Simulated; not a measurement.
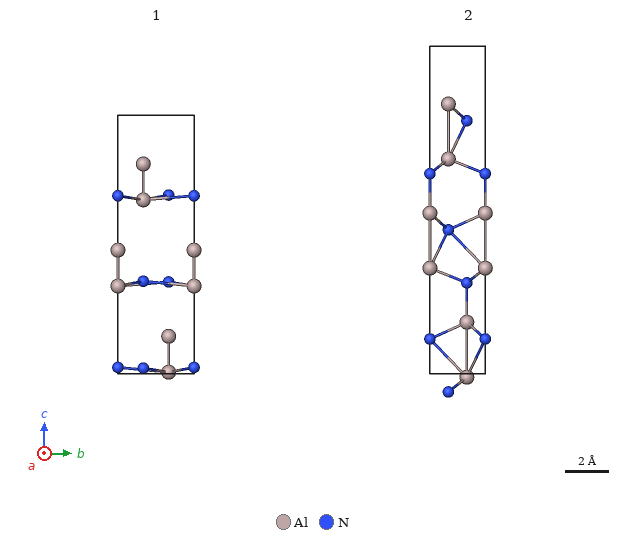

Two geometries of a crystal of AlN (a generated structure, set up in R3m) (coarse preliminary run), drawn at one scale. One is the start of a relaxation, the other its converged end. A ball-and-stick model of the conventional cell (3 times the calculation's cell), seen along the a axis. Lengths and directions refer to the drawn axes.

All numbers below come from DFT PBE, scalar-relativistic, plane waves, PAW. Set-up: plane-wave cutoff 420 eV; k-point mesh 6 × 6 × 6; occupations gaussian; smearing width 0.1 eV; no spin polarisation; cell and atoms relaxed; force threshold 0.04 eV/Å; at most 70 steps.

Which one is relaxed?

Answer. Structure 2 is the relaxed one. An N atom moves most relative to the cell: 1.27 Å along +c. Largest moves by element: N 1.27 Å, Al 0.26 Å. The volume changes by −33.0 %, with a = b 4.164 → 3.028 Å (−27.3 %), c 12.246 → 15.509 Å (+26.6 %). Near-neighbour distances that change, for instance: Al–Al 1.702 → 2.606 Å, Al–N 2.820 → 1.920 Å, Al–N 2.575 → 1.867 Å, Al–N 2.412 → 1.882 Å. New near contacts form: Al–N (2.58 → 1.87 Å), Al–N (2.82 → 1.92 Å). Among the angles between lasting bonds that change: Al–Al–N 85.4° → 111.7°, Al–N–Al 119.4° → 107.1°, N–Al–N 119.4° → 107.1°. The space group stays R3m (No. 160). The energy falls by 4160 meV per atom in 14 accepted moves (16 points after the start). The largest force component goes from 22 to 0.0041 eV/Å. The pressure goes from 11.74 to 0.06 GPa. The SCF was repeated twice at an unchanged geometry on a basis and grid sized afresh for the cell, which shifted the energy by 22.1 meV per atom at most. Cost: 76 s on 1 thread of Intel(R) Xeon(R) Processor @ 2.70GHz, with other jobs on the host, peak memory 0.38 GiB.
